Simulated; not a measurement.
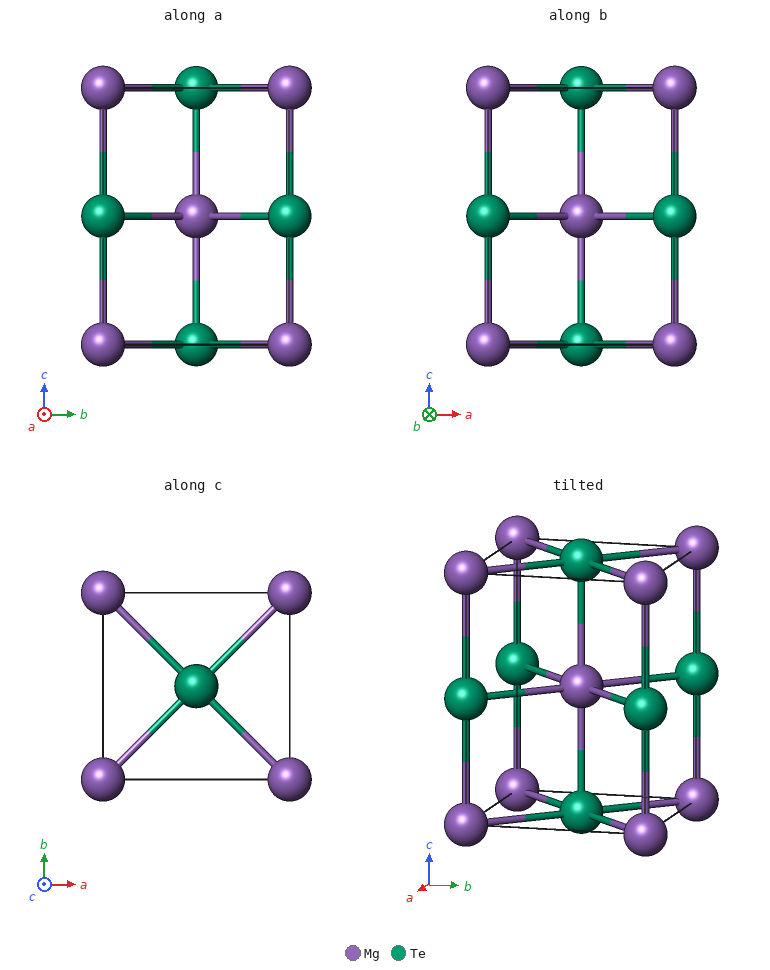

Ball-and-stick drawing of the structure, looking along the a axis, along the b axis, along the c axis and slightly off an axis. One conventional unit cell is outlined, and atoms on its boundary appear in each equivalent place.

Lattice parameters: a = 4.208 Å, b = 4.208 Å, c = 5.787 Å, α = 90.00°, β = 90.00°, γ = 90.00°.

**Record the structure as a table of Wyckoff sites.**

Space group I4/mmm (No. 139).
| atom | site | x | y | z |
| --- | --- | --- | --- | --- |
| Mg | 2a | 0.0000 | 0.0000 | 0.0000 |
| Te | 2b | 0.0000 | 0.0000 | 0.5000 |

Origin of the cell: a structure type filled with these elements by a generator (whether the compound takes this form wasn't checked). The cell was then strained or its atoms displaced on purpose. It went into a calculation with the program.

Cost: the HSE06 single point behind this (2 atoms in its input) took 36 s (wall time) on 4 threads (processor not recorded). The program was a development build.
